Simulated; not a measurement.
Consider GaN.

```yaml
crystal:
  lattice:
    - [-0.00386, 0.00381, 5.46974]
    - [4.73726, 2.73493, 0.00145]
    - [-1.59160, 2.75687, -0.00306]
  atoms:
    - { symbol: Ga, position: [0.67935, 0.67941, 0.50000] }
    - { symbol: Ga, position: [0.17935, 0.82059, 0.00000] }
    - { symbol: N, position: [0.81744, 0.81752, 0.00000] }
    - { symbol: N, position: [0.31744, 0.68248, 0.50000] }
    - { symbol: Ga, position: [0.82059, 0.17941, 0.00000] }
    - { symbol: Ga, position: [0.32059, 0.32059, 0.50000] }
    - { symbol: N, position: [0.68250, 0.31752, 0.50000] }
    - { symbol: N, position: [0.18250, 0.18248, 0.00000] }
```

Space group P4₂/mnm; started from the h-MgO (five-fold) prototype, which need not be the ambient phase; changed on purpose from its base cell (shaken).

These are results of DFT, PBEsol, plane waves, PAW, not measurements.

Question: What will maps of the valence pseudo-density and electron localisation function show?

Answer: Ga–N (1.98 Å): ρ at the midpoint is about 0.7 e/Å³; the ELF peaks at about 0.85 in the valence shell of N, 0.7 Å from its nucleus, and is about 0.45 at the midpoint.

Question: Does the calculation make it a metal, or give it a gap?

Answer: It is gapped, with a Kohn–Sham gap of 1.9 eV on the k-point mesh, an upper bound to the gap of this method.

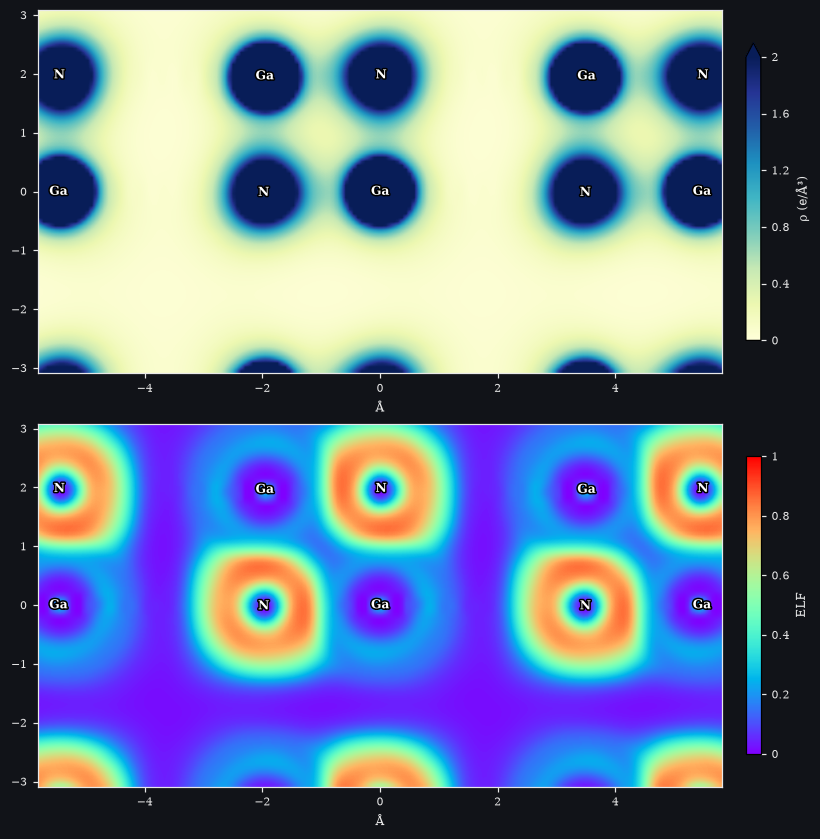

Computed valence pseudo-density and electron localisation function on the (001) plane of the conventional cell, in this order. 

Run time: the PBEsol relaxation behind this (8 atoms in its input) took 7.5 min on 2 threads of Arm Neoverse N1, with a peak memory of 0.52 GiB. Command: `dft run input.yaml --threads 2 --pin off --max-ram 2211MiB --backend cpu --events-out ev --progress --plain --runs-dir out`. The host was shared, and the program was a development build.
